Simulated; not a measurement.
Ni (Pm-3n, No. 223): the input geometry of an electronic-structure calculation (not necessarily at equilibrium); the starting structure was generated, so it need not be a known form of this composition.

```
Ni
1.0
     4.49879    0.00000    0.00000
     0.00000    4.49879    0.00000
     0.00000    0.00000    4.49879
Ni
8
Direct
  0.00000 0.00000 0.00000
  0.50000 0.50000 0.50000
  0.25000 0.00000 0.50000
  0.75000 0.00000 0.50000
  0.50000 0.25000 0.00000
  0.50000 0.75000 0.00000
  0.00000 0.50000 0.25000
  0.00000 0.50000 0.75000
```

Q: What will a dark-field STEM-like image along [211] show? The image is simulated as a sum over atoms of Z^1.6, blurred by a 0.50 Å probe (no channelling). A slight drift was added.

A: The columns repeat on a rectangular net of 2.60 × 3.18 Å (plane group p2mg). The brightest columns hold 2 Ni per repeat; in falling brightness follow 1 Ni (about 50 %). Brightness is counted from the darkest point of the image. The closest visible columns (Ni and Ni) are 0.80 Å apart in projection. Along the beam the structure repeats every 11.02 Å (by the cell; the image doesn't show it).

```json
{"column": "Ni", "atoms along the beam per repeat": "2 Ni", "peak brightness": "100 %"}
{"column": "Ni", "atoms along the beam per repeat": "1 Ni", "peak brightness": "50 %"}
```

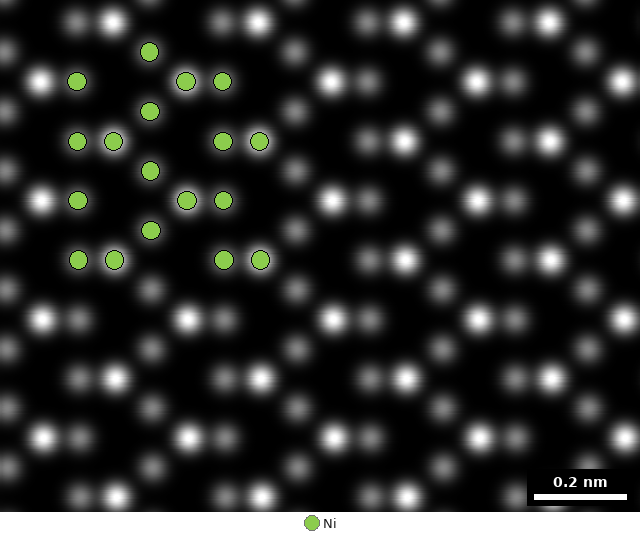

The simulated image, with the columns of the model marked in one corner.

Cost: the run behind this (8 atoms in its input) took 18 s of wall time on 4 threads of Arm Neoverse V2, with a peak memory of 0.77 GiB. The command was `dft run input.yaml --threads 4 --pin off --max-ram 8192MiB --backend cpu --events-out ev --progress --plain --runs-dir out`. The host was shared, so the time is rough. The program was a development build.
